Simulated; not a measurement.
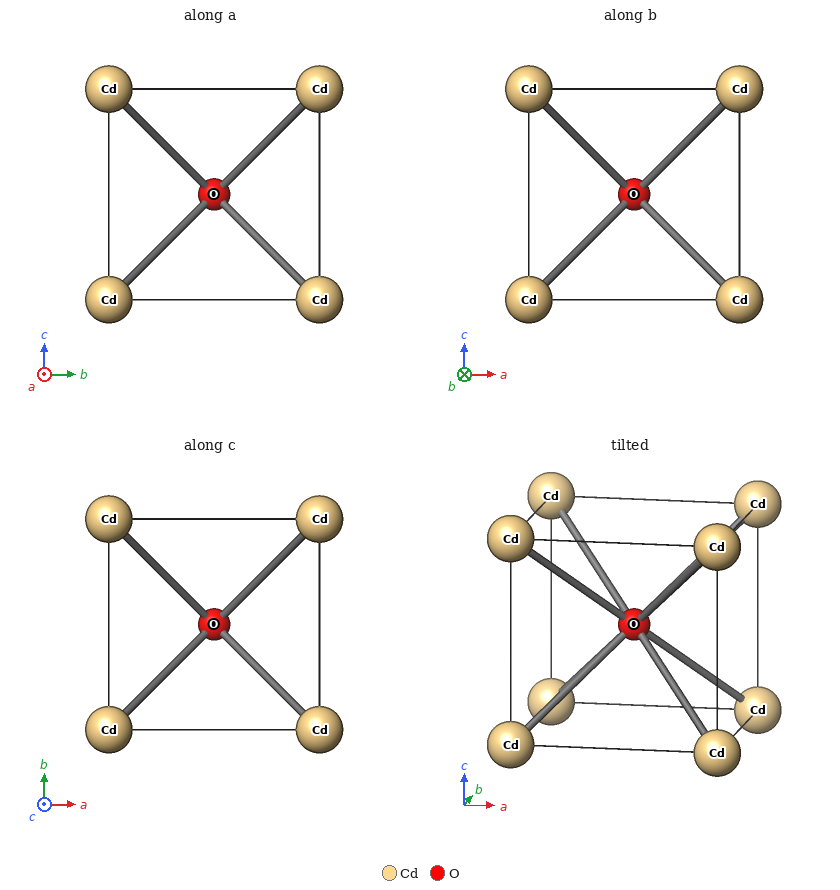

View along the a axis, along the b axis, along the c axis and slightly off an axis, drawn as a ball-and-stick model. The parallelepiped is the conventional unit cell.

Lattice parameters: a = 2.9325 Å, b = 2.9325 Å, c = 2.9325 Å, α = 90.000°, β = 90.000°, γ = 90.000°.

Question: Convert the drawing into a CIF with its space group and independent sites.

Answer:
```cif
data_structure
_symmetry_space_group_name_H-M 'P m -3 m'
_symmetry_Int_Tables_number 221
_cell_length_a 2.9325
_cell_length_b 2.9325
_cell_length_c 2.9325
_cell_angle_alpha 90.000
_cell_angle_beta 90.000
_cell_angle_gamma 90.000
_cell_volume 25.22
loop_
_atom_site_label
_atom_site_type_symbol
_atom_site_symmetry_multiplicity
_atom_site_Wyckoff_symbol
_atom_site_fract_x
_atom_site_fract_y
_atom_site_fract_z
_atom_site_occupancy
Cd1 Cd 1 a 0.0000 0.0000 0.0000 1
O1 O 1 b 0.5000 0.5000 0.5000 1
```

The structure comes from a structure type filled with these elements by a generator (whether the compound takes this form wasn't checked). Earlier steps of the study may have refined or changed the cell and positions. A calculation with the program used it as input.

At this level of theory the cell isn't at rest (stretched, at -7 GPa), so its distances can differ from those at equilibrium, the more so the softer the solid.

Cost: the run behind this (2 atoms in its input) took 20 s on one thread of Arm Neoverse V1, with a peak memory of 0.42 GiB. The command was `dft run input.yaml --threads 1 --pin off --max-ram 2048MiB --backend cpu --events-out ev --progress --plain --runs-dir out`. The host was shared, and the program was a development build.
